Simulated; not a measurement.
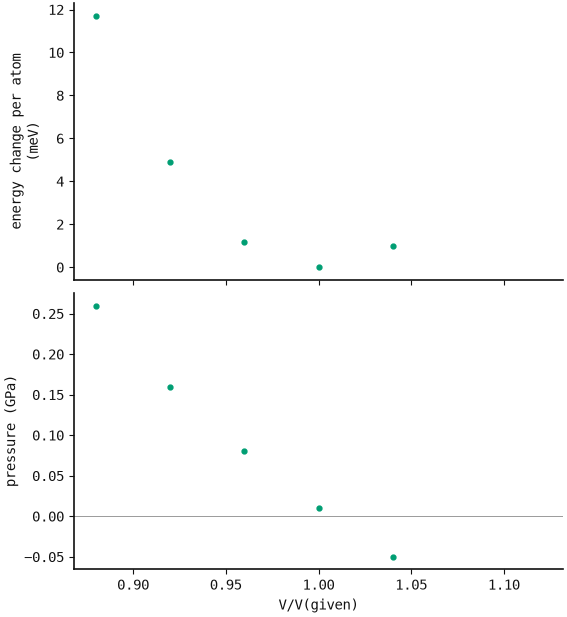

The plot gives the computed energy change per atom and pressure against V/V(given) for Cs, space group P6/mmm (No. 191).

Cell as given: a = 9.083 Å, b = 9.083 Å, c = 5.455 Å, α = 90.00°, β = 90.00°, γ = 120.00°; 3 atoms.

How it was computed, with an electronic-structure code: plane-wave DFT, scalar-relativistic PAW made under PBE with cores redone for the functional, no dispersion; the given relaxed cell is scaled uniformly, energy at zero smearing counts from the unscaled cell, pressure at the given Fermi-Dirac smearing is positive in compression. Level: revPBE, no spin polarisation.

- wave cutoff: 420 eV
- smearing width: 0.1 eV
- k mesh: 5×5×7

V(given) is 129.90 Å³/atom.

The points at V/V(given) 1.08 and 1.12 are left out of the plot. What values does the calculation give there?

```csv
V/V(given),energy change per atom (meV),pressure (GPa)
1.08,3.71,-0.10
1.12,7.94,-0.14
```

Run times: 7 timed runs behind this (revPBE equation of state; inputs of 3 atoms) took 4.5 to 7 s of wall time each (median 5.3 s), on 2 threads (processor not recorded). The program was a development build.
